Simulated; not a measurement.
**Two runs on Ni**

System: Ni (P6₃/mmc, 2 atoms in the cell).
Method of the first run: DFT, RPBE, plane waves (420 eV) with PAW, scalar-relativistic, no spin polarisation.

The structure was built on a prototype by a generator; it need not be a known phase. Text and figures count atoms from 1; the logs count them from 0 in places.

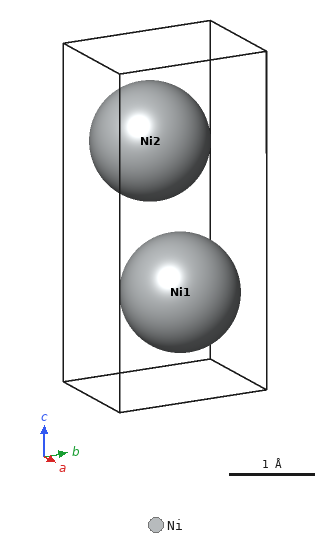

The structure as given in the input (spheres-only view of the cell of the calculation, seen slightly off an axis; atoms are numbered from 1 in the order of the input).

The input, the first run:
```yaml
crystal:
  lattice:
    - [2.491755966, 0.0, 0.0]
    - [-1.245877983, 2.1579239666, 0.0]
    - [0.0, 0.0, 4.0690374925]
  atoms:
    - { symbol: Ni, position: [0.3333333333, 0.6666666667, 0.25] }
    - { symbol: Ni, position: [0.6666666667, 0.3333333333, 0.75] }
hamiltonian:
  xc: rpbe
  pseudopotentials:
    kind: paw
    paw:
      Ni: "pseudopotentials/Ni.paw"
basis:
  ecutwfc: 420
  fft_grid_basis: typed
kpoints:
  mp_grid: { grid: [14, 14, 8], shift: [0, 0, 0] }
magnetization:
  spin_polarized: false
scf:
  occupations: { method: fermi_dirac, width: 0.1 }
relax:
  max_steps: 60
  f_tol: 0.01
  cell: {}
```

Hardware: 2 threads of Arm Neoverse V2, 24 GiB of memory available, shared host.

Output, shortened to warnings, some set-up lines, iterations and results (the first run):
```
Basis set: ecut = 420 eV, 403 PW (Γ), exchange–correlation on 36×36×60 points (8 copies of the dense FFT grid, shifted against one another)
Symmetry: 24 space group operations
k-points: 120 of 1568
Initial density: superposition of atomic densities (neutral atoms: chi_scale 0, normalization atom), corrected by the library's trained network
[...]
SCF iter   1: F=—  HF=-11689.399742 eV  |F-HF|=—  |Δ(HF+E_count)|=         —  Δρ=9.31e-3  dr2=7.81e-3  ethr=1.77e-3  ⟨swp⟩=4.5  Hψ=9622  notcnv=0
SCF iter   2: F=—  HF=-11689.398887 eV  |F-HF|=—  |Δ(HF+E_count)|=   8.55e-4  Δρ=3.00e-3  dr2=8.05e-4  ethr=2.17e-5  ⟨swp⟩=2.5  Hψ=5615  notcnv=0
SCF iter   3: F=—  HF=-11689.399004 eV  |F-HF|=—  |Δ(HF+E_count)|=   1.17e-4  Δρ=5.92e-4  dr2=2.09e-5  ethr=2.24e-6  ⟨swp⟩=2.6  Hψ=3983  notcnv=0
SCF iter   4: F=—  HF=-11689.399021 eV  |F-HF|=—  |Δ(HF+E_count)|=   1.74e-5  Δρ=2.30e-4  dr2=2.30e-6  ethr=5.80e-8  ⟨swp⟩=2.3  Hψ=4052  notcnv=0
SCF iter   5: F=—  HF=-11689.399021 eV  |F-HF|=—  |Δ(HF+E_count)|=   2.84e-9  Δρ=3.62e-5  dr2=1.20e-7  ethr=6.38e-9  ⟨swp⟩=2.0  Hψ=4329  notcnv=0
[... 48 lines ...]
SCF iter   5: F=-11689.407176 eV  HF=-11689.407176 eV  |F-HF|=0.00e0  |Δ(HF+E_count)|=    0.00e0  Δρ=2.76e-8  dr2=6.45e-14  ethr=1.00e-12  ⟨swp⟩=1.0  Hψ=2640  notcnv=0
SCF iter   6: F=-11689.407176 eV  HF=-11689.407176 eV  |F-HF|=7.28e-12  |Δ(HF+E_count)|=    0.00e0  Δρ=6.34e-9  dr2=1.84e-15  ethr=1.00e-12  ⟨swp⟩=1.0  Hψ=2640  notcnv=0
SCF iter   7: F=-11689.407176 eV  HF=-11689.407176 eV  |F-HF|=5.46e-12  |Δ(HF+E_count)|=  1.82e-12  Δρ=1.14e-9  dr2=1.01e-16  ethr=1.00e-12  ⟨swp⟩=2.5  Hψ=8135  notcnv=0
SCF 7 converged in 7 iterations: F = -11689.407176 eV  dr2 = 1.01e-16
relax step   7: F+E_penalty+E_count = -11689.40717640 eV  Δ(F+E_penalty+E_count) = +2.502e-6 eV  max|allowed force component| = 9.252e-18 eV/Å  Δτ_max = 0.0000 Å  P = +0.000 …
basis re-selected at this cell: Δ(F+E_penalty+E_count) = +2.502e-6 eV, ΔP = +0.000 GPa vs the last step (what re-selecting the basis moved, of the pressure what is left beyond the Pulay correction that the steps carried, after the strain that the cell walked since its last selection, with what the …
SCF converged after 7 iterations
Free energy (F): -11689.407176 eV
Harris-Foulkes:  -11689.407176 eV  (|F-HF|=5.46e-12)
Internal energy: -11689.213674 eV  (E = F + TS)
E sigma→0 (E₀):  -11689.310425 eV
Entropy (-TS):   -0.193503 eV (-96.751 meV/atom)
Fermi energy:    17.496121 eV
--- Per-component energies (eV) ---
  E_band       = -584.833518
  E_kinetic    = 563.101618
  E_local      = -6977.321296  (includes V_loc(G=0)·N_el)
  E_nonlocal   = 1272.665526
  E_hartree    = 2913.377950
  E_xc         = -168.921984
  E_vxc        = -217.521804  (∫ρ·V_xc dr)
  E_paw        = -3271.321898  (= ΣΔE_a)
  E_vpaw       = -1052.514454  (= ΣTr[D̂ρ^β])
  E_aug_tail   = 0.000993  (compensation charges beyond the density's cutoff)
  E_ewald      = -6020.705892
  E_core_change = -0.088691  (= ΣΔE_core)
  E_smearing   = -0.193503  (= −TS)
  E_closure    = -0.000000  (closes the sum)
  Σ components = -11689.407176   (vs F -11689.407176, Δ=0.00e0)
--- Forces (eV/Å), atoms counted from 1 ---
  atom   1  Ni     0.00000000     0.00000000     0.00000000
  atom   2  Ni     0.00000000    -0.00000000     0.00000000
  max |Σ_I F_I| component: 1.16e-17 eV/Å
--- Stress (GPa, compression-positive) ---
       -0.000327       0.000000       0.000000
        0.000000      -0.000327       0.000000
        0.000000       0.000000       0.000749
  P = ⅓ Tr σ = 0.0000 GPa (0.000 kbar)
--- Relaxed structure (5 steps of the walk, 5 accepted, 2 SCFs on fresh bases) ---
  F+E_penalty+E_count = -11689.40717640 eV   max|allowed force component| = 9.252e-18 eV/Å   (the final SCF, on the basis selected at the relaxed cell)
  cell:  # Å, volume = 22.4203 Å³
    - [2.506611329702255, 1.429838436425194e-35, 0.0]
    - [-1.2533056648511276, 2.170789088936044, 0.0]
    - [0.0, 0.0, 4.120374307399116]
  atoms:
    - { symbol: Ni, position: [0.3333333333333333, 0.6666666666666666, 0.25] }
    - { symbol: Ni, position: [0.6666666666666666, 0.3333333333333333, 0.75] }
```

The input of the second run differs as follows (lines with − go, lines with + come):
```diff
-    - { symbol: Ni, position: [0.3333333333, 0.6666666667, 0.25] }
-    - { symbol: Ni, position: [0.6666666667, 0.3333333333, 0.75] }
+    - { symbol: Ni, position: [0.3333333333, 0.6666666667, 0.25], spin: 0.8 }
+    - { symbol: Ni, position: [0.6666666667, 0.3333333333, 0.75], spin: 0.8 }
-  spin_polarized: false
+  spin_polarized: true
-  occupations: { method: fermi_dirac, width: 0.1 }
+  occupations: { method: fermi_dirac, width: 0.05 }
```

How does the second run compare with the first run?

With the same functional and potentials, the second run lies 52.7 meV per atom lower (other lines of the input change too). The volume per atom goes from 11.21 to 11.26 Å³. With spin allowed, the absolute moment of the cell comes to 1.59 μB. The SCF takes 46 iterations over all geometry steps against 44. On the same kind of shared host the second run took about 2.6 times as long. The two runs start from different initial densities, which also moves the count.

Output, shortened to warnings, some set-up lines, iterations and results (the second run):
```
Basis set: ecut = 420 eV, 403 PW (Γ), exchange–correlation on 36×36×60 points (8 copies of the dense FFT grid, shifted against one another)
Symmetry: 24 space group operations
k-points: 120 of 1568
Initial density: superposition of atomic densities (chi_scale 0.1, normalization cell)
[...]
SCF iter   1: F=—  HF=-11687.792572 eV  |F-HF|=—  |Δ(HF+E_count)|=         —  Δρ=6.15e-2 (↑1.37e-2 ↓6.15e-2)  dr2=7.80e-1  dr2_m=1.28e-1  M=1.645 μB ∫|m|=1.732 μB  β_m=0.30  …
SCF iter   2: F=—  HF=-11687.813912 eV  |F-HF|=—  |Δ(HF+E_count)|=   2.13e-2  Δρ=2.48e-2 (↑2.48e-2 ↓1.18e-2)  dr2=2.89e-2  dr2_m=5.10e-2  M=1.582 μB ∫|m|=1.704 μB  β_m=0.31  …
SCF iter   3: F=—  HF=-11688.408268 eV  |F-HF|=—  |Δ(HF+E_count)|=         —  Δρ=2.11e-2 (↑2.11e-2 ↓4.85e-3)  dr2=3.89e-2  dr2_m=2.21e-2  M=1.558 μB ∫|m|=1.698 μB  β_m=0.31  …
SCF iter   4: F=—  HF=-11688.816988 eV  |F-HF|=—  |Δ(HF+E_count)|=   4.09e-1  Δρ=1.29e-2 (↑1.29e-2 ↓3.30e-3)  dr2=2.04e-2  dr2_m=6.75e-3  M=1.526 μB ∫|m|=1.680 μB  β_m=0.61  …
SCF iter   5: F=—  HF=-11689.370005 eV  |F-HF|=—  |Δ(HF+E_count)|=   5.53e-1  Δρ=1.21e-2 (↑4.41e-3 ↓1.21e-2)  dr2=3.46e-2  dr2_m=4.04e-3  M=1.430 μB ∫|m|=1.611 μB  β_m=0.80  …
[... 46 lines ...]
SCF iter   8: F=—  HF=-11689.434585 eV  |F-HF|=—  |Δ(HF+E_count)|=  5.00e-10  Δρ=3.87e-7 (↑1.03e-7 ↓3.87e-7)  dr2=2.68e-11  dr2_m=6.23e-12  M=1.396 μB ∫|m|=1.589 μB  β_m=0.92 …
SCF iter   9: F=—  HF=-11689.434585 eV  |F-HF|=—  |Δ(HF+E_count)|=  6.91e-11  Δρ=9.63e-8 (↑2.07e-8 ↓9.63e-8)  dr2=1.40e-12  dr2_m=4.72e-13  M=1.395 μB ∫|m|=1.589 μB  β_m=0.96 …
SCF iter  10: F=-11689.434585 eV  HF=-11689.434585 eV  |F-HF|=1.82e-12  |Δ(HF+E_count)|=  3.64e-12  Δρ=6.91e-8 (↑2.17e-8 ↓6.91e-8)  dr2=1.03e-12  dr2_m=1.39e-13  M=1.395 μB …
SCF 5 converged in 10 iterations: F = -11689.434585 eV  dr2 = 1.03e-12
relax step   5: F+E_penalty+E_count = -11689.43458484 eV  Δ(F+E_penalty+E_count) = -2.637e-4 eV  max|allowed force component| = 5.320e-17 eV/Å  Δτ_max = 0.0000 Å  P = -0.026 …
basis re-selected at this cell: Δ(F+E_penalty+E_count) = -2.637e-4 eV, ΔP = -0.031 GPa vs the last step (what re-selecting the basis moved, of the pressure what is left beyond the Pulay correction that the steps carried, after the strain that the cell walked since its last selection, with what the …
SCF converged after 10 iterations
Magnetization: 1.3955 μB (18.6977 up, 17.3023 down)
Absolute magnetization: 1.5907 μB (∫|ρ↑−ρ↓|, with the PAW one-centre terms)
Spin contamination: 0.0167 ħ² per cell (⟨S²⟩ above its minimum at these occupations)
Per-site moments (μB) at R_I (Å): [(0.7392055359084704, 1.036875771506269), (0.73920553590847, 1.036875771506269)]
Free energy (F): -11689.434585 eV
Harris-Foulkes:  -11689.434585 eV  (|F-HF|=1.82e-12)
Internal energy: -11689.397073 eV  (E = F + TS)
E sigma→0 (E₀):  -11689.415829 eV
Entropy (-TS):   -0.037512 eV (-18.756 meV/atom)
Fermi energy:    17.585234 eV
--- Per-component energies (eV) ---
  E_band       = -590.137604
  E_kinetic    = 562.262568
  E_local      = -6988.681749  (includes V_loc(G=0)·N_el)
  E_nonlocal   = 1271.684780
  E_hartree    = 2916.462007
  E_xc         = -168.902386
  E_vxc        = -217.490443  (∫ρ·V_xc dr)
  E_paw        = -3270.523687  (= ΣΔE_a)
  E_vpaw       = -1050.837907  (= ΣTr[D̂ρ^β])
  E_aug_tail   = 0.001024  (compensation charges beyond the density's cutoff)
  E_ewald      = -6011.610938
  E_core_change = -0.088691  (= ΣΔE_core)
  E_smearing   = -0.037512  (= −TS)
  E_closure    = -0.000000  (closes the sum)
  Σ components = -11689.434585   (vs F -11689.434585, Δ=0.00e0)
--- Forces (eV/Å), atoms counted from 1 ---
  atom   1  Ni    -0.00000000    -0.00000000     0.00000000
  atom   2  Ni     0.00000000     0.00000000    -0.00000000
  max |Σ_I F_I| component: 4.63e-18 eV/Å
--- Stress (GPa, compression-positive) ---
       -0.036253       0.000000      -0.000000
        0.000000      -0.036253      -0.000000
       -0.000000      -0.000000      -0.006724
  P = ⅓ Tr σ = -0.0264 GPa (-0.264 kbar)
--- Relaxed structure (4 steps of the walk, 4 accepted, 1 SCFs on fresh bases) ---
  F+E_penalty+E_count = -11689.43458484 eV   max|allowed force component| = 5.320e-17 eV/Å   (the final SCF, on the basis selected at the relaxed cell)
  cell:  # Å, volume = 22.5224 Å³
    - [2.5136382339545915, 5.719353745700776e-34, 0.0]
[...]
```

The two runs side by side:

```csv
quantity,the first run,the second run
outcome,converged,converged
free energy per atom (eV),−5844.7036,−5844.7173
"energy per atom, smearing taken to zero (eV)",−5844.6552,−5844.7079
pressure (GPa),0.00,−0.03
volume per atom (Å³),11.21,11.26
largest force (eV/Å),0.000,0.000
SCF iterations,44,46
irreducible k-points,120,120
net moment of the cell (μB),–,1.40
absolute moment of the cell (μB),–,1.59
wall time (shared host),7.7 s,20 s
```

For the first run: The run has no spin polarisation, so a magnetic state may lie lower.
